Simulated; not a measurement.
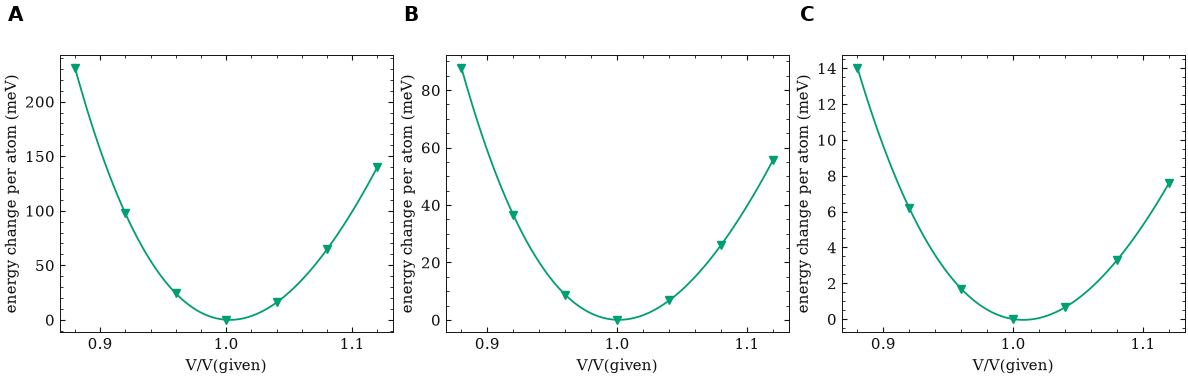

Each panel shows the energy change per atom against V/V(given) for one of these solids: As, R-3m (No. 166), 22.6 Å³/atom; Cs, P6_3/mmc (No. 194), 116.8 Å³/atom; W, Pm-3m (No. 221), 18.4 Å³/atom.

How it was computed, with an electronic-structure code: plane-wave DFT, scalar-relativistic PAW made under PBE with cores redone for the functional, no dispersion; the given relaxed cell is scaled uniformly, energy at zero smearing counts from the unscaled cell, pressure at the given Fermi-Dirac smearing is positive in compression. Level: PBE, no spin polarisation.

Match the panels to the solids.

A is W (energy change per atom from 0 meV to 231 meV, V0 18.4 Å³/atom, B0 215 GPa); B is As (energy change per atom from 0.00 meV to 87.77 meV, V0 22.67 Å³/atom, B0 67.7 GPa); C is Cs (energy change per atom from 0.00 meV to 14.02 meV, V0 117.7 Å³/atom, B0 1.96 GPa).

For As, limits of the calculation: bonds stretch with the cell, so the curve is stiffer than the relaxed crystal.

Time and hardware: 21 timed runs behind this (PBE equation of state) took 3.6 to 27 s of wall time each (median 6.8 s), on one thread (processor not recorded). The program was a development build.
